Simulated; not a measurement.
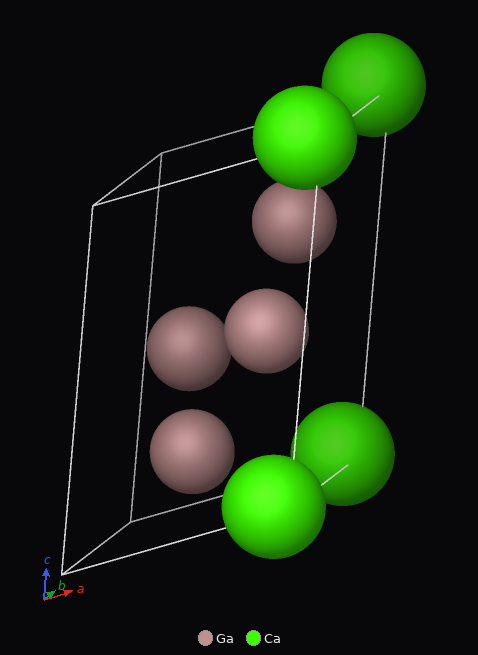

View slightly off an axis, drawn as a spheres-only model. The box is the simulation cell; atoms on or close to its faces, edges and corners are drawn wherever they repeat.

```yaml
crystal:
  lattice:
    - [-0.10073, 4.29341, 0.06478]
    - [4.24069, -0.10073, 0.04049]
    - [2.01634, 2.01051, -5.57260]
  atoms:
    - { symbol: Ga, position: [0.41228, 0.44221, 0.19771] }
    - { symbol: Ga, position: [0.72632, 0.64029, 0.73824] }
    - { symbol: Ca, position: [0.92136, 0.02239, 0.01833] }
    - { symbol: Ga, position: [0.75349, 0.25928, 0.49026] }
    - { symbol: Ga, position: [0.29888, 0.65118, 0.46682] }
```

Calculation details: DFT, PAW plane waves, LDA; plane-wave cutoff 420 eV, a 5×5×3 k-point grid, Fermi-Dirac smearing of 0.1 eV, no spin polarisation.

### Give the Bader charge of each element.

Ca +1.25 e; Ga -0.49 to -0.19 e.

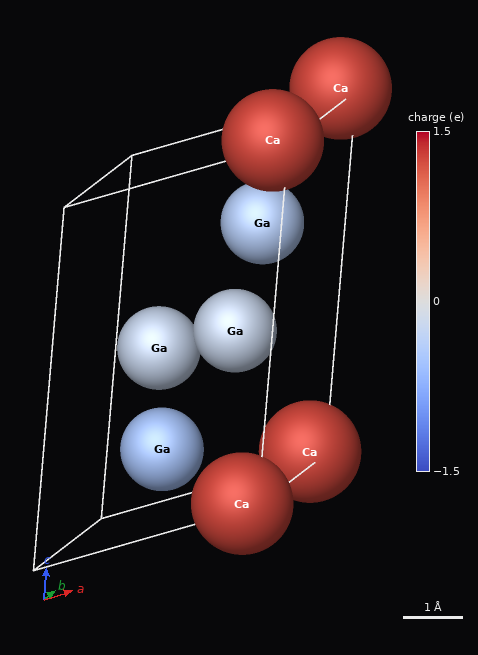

The atoms coloured by those charges.

Provenance: a generated cell, made by putting these elements into a known structure type (the compound may or may not exist in this form), with the atoms shaken; not relaxed. The program was used for an electronic-structure calculation on it.

At this level of theory the cell isn't at rest (force components up to 3.7 eV/Å), so its distances can differ from those at equilibrium, the more so the softer the solid.

The run behind this (5 atoms in its input) took 2.1 min of wall time on one thread (processor not recorded). The program was a development build.
